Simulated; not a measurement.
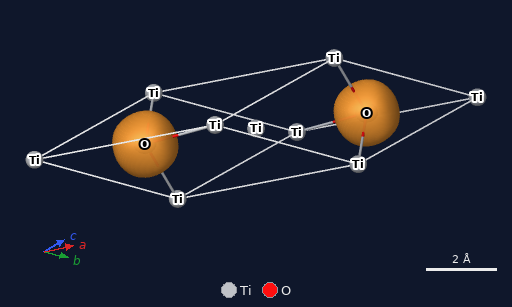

TiO. Isosurface of the ELF at 0.6 (orange), seen at an oblique angle. Core shells are left out. Sticks mark near contacts.

Space group Fm-3m; built by placing these elements on a known structure type; computed pressure about 13 GPa in this cell; not the lowest SCF solution found, which lies 40 meV/atom lower; Hubbard U of 6.47 eV on Ti d only; site moments Ti: +1.5 μB (×2) in one cell of 4 atoms, with smaller moments on O (up to +0.05 μB) (parallel moments (a ferromagnetic arrangement) in this solution); spin-polarised.

All numbers below come from an electronic-structure code, DFT, PAW plane waves, r2SCAN+U.

In a PAW calculation such maps are meaningful between the atoms, not at the nuclei.

```
CELL_PARAMETERS angstrom
4.47869 2.23935 2.23935
2.23935 4.47869 2.23935
2.23935 2.23935 4.47869
ATOMIC_POSITIONS crystal
Ti 0.00000 0.00000 0.00000
Ti 0.50000 0.50000 0.50000
O 0.25000 0.25000 0.25000
O 0.75000 0.75000 0.75000
```

> Where are the electrons localised?

At this value the surface marks out two regions wrapped around O (the valence shell of each), counted in one cell of 4 atoms. Any copies at cell faces, edges or corners count once.

Values along some short contacts:
Ti–O (2.24 Å): the ELF peaks at about 0.80 in the valence shell of O, 0.6 Å from its nucleus, and is about 0.10 at the midpoint; no shared electron pair shows on this line.

> How much charge does the calculation move between the atoms?

Electrons move from Ti towards O. Bader charges: Ti +1.59 and O −1.59 e.

Run time: the run behind this (4 atoms in its input) took 51 s of wall time on one thread (processor not recorded). The program was a development build.
